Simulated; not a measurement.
System: Ir (space group P6/mmm).

Method: plane-wave DFT, scalar-relativistic PAW made under PBE with cores redone for the functional, no dispersion; the given relaxed cell is scaled uniformly, energy at zero smearing counts from the unscaled cell, pressure at the given Fermi-Dirac smearing is positive in compression. All runs: no spin polarisation.

| setting | value |
| --- | --- |
| smearing width | 0.1 eV |

Settings that differ: r2SCAN: wave cutoff 500 eV, k mesh 10×10×13; PBE: wave cutoff 420 eV, k mesh 9×9×13; V(given) differs: r2SCAN 14.66 Å³/atom, PBE 14.98 Å³/atom.

Predict the pressure against V/V(given), with one curve for each functional. The cases: r2SCAN; PBE.

The fitted equilibrium volumes, smallest first, are r2SCAN 14.65, PBE 14.95 Å³/atom. The fitted bulk moduli, smallest first, are PBE 323, r2SCAN 350 GPa. For r2SCAN, the pressure falls from 61.39 GPa at V/V(given) 0.88 to −29.55 GPa at 1.12, and changes sign near 1.00. For PBE, the pressure falls from 56.60 GPa at V/V(given) 0.88 to −27.18 GPa at 1.12, and changes sign near 1.00.

r2SCAN:
```csv
V/V(given),pressure (GPa)
0.88,61.39
0.92,35.87
0.96,15.79
1.00,0.01
1.04,-12.37
1.08,-22.04
1.12,-29.55
```

PBE:
```csv
V/V(given),pressure (GPa)
0.88,56.60
0.92,33.01
0.96,14.48
1.00,-0.06
1.04,-11.45
1.08,-20.32
1.12,-27.18
```

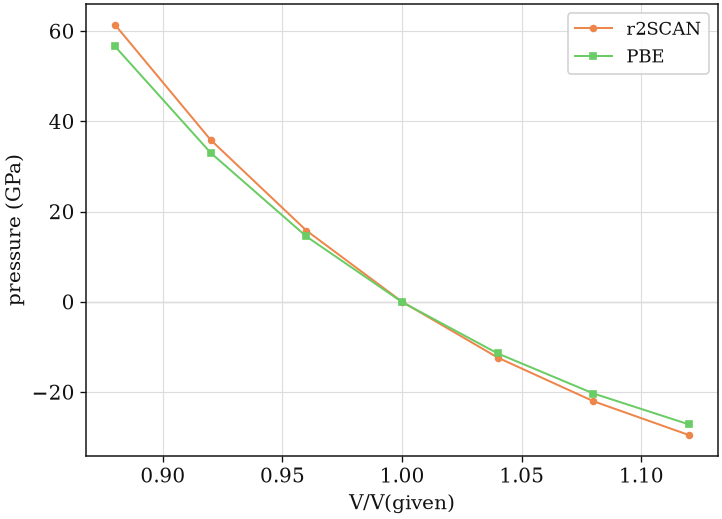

Wall times with 3 atoms in the input: PBE equation of state (7 runs), 6 to 8.1 s each; r2SCAN equation of state (7 runs), 15 to 25 s each. They ran on one thread of Intel Xeon Platinum 8259CL (Skylake/Cascade Lake). The times give a sense of scale, and aren't a controlled comparison. The hosts were shared, so the times are rough. The program was a development build.
